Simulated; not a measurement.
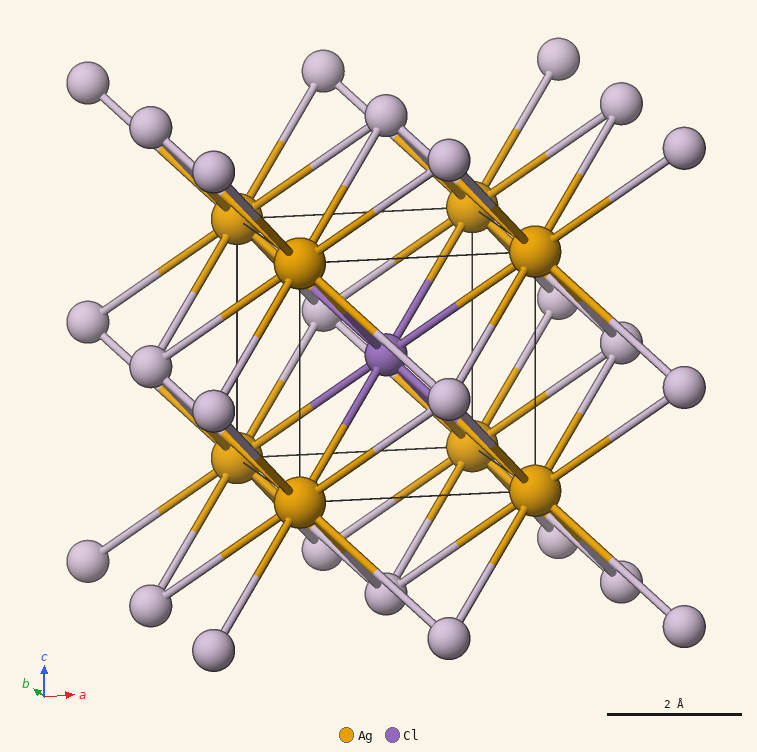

A ball-and-stick rendering, viewed slightly off an axis. The lines enclose the conventional unit cell; boundary atoms appear with their images. Periodic images bonded to atoms of the box are shown as well, in fainter colours. Cell: a = 3.65 Å, b = 3.65 Å, c = 3.65 Å, α = 90.00°, β = 90.00°, γ = 90.00°.

The model is a generated cell, made by putting these elements into a known structure type (the compound may or may not exist in this form); its atoms and cell weren't optimised. A calculation with the program used it as input.

**In words:**

The structure is one of AgCl. Space group Pm-3m (No. 221), lattice primitive cubic. In terms of structure types, this is caesium chloride (CsCl, B2) type. The cell has 2 atoms, namely 1 Ag, 1 Cl. Going by the bonds shown, the numbers of neighbours are Ag 8 and Cl 8.

Electronic-structure method: unnamed code, DFT, PAW plane waves, PBE, spin-orbit. Parameters: a basis cut at 420 eV, the zone sampled with 7×7×7 points, Gaussian smearing of 0.057 eV, no moments seeded, so the run stays non-magnetic, spinor wavefunctions.

**What is the band gap, if any?**

A semiconductor at this level, with a gap of 0.54 eV on the k-mesh.

**What charge does Bader's analysis assign to each element?**

Ag +0.60 e; Cl -0.60 e.

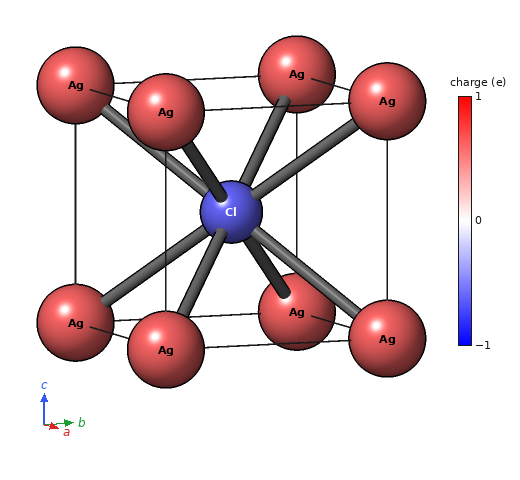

The atoms coloured by those charges. The run's cell of 2 atoms is drawn.

**Is this the optimised geometry for these settings?**

No. All forces vanish to within 0.01 eV/Å. The pressure is -5.3 GPa, so the cell would contract.

Time and hardware: the run behind this (2 atoms in its input) took 11 s (wall time) on 2 threads (processor not recorded). The program was a development build.
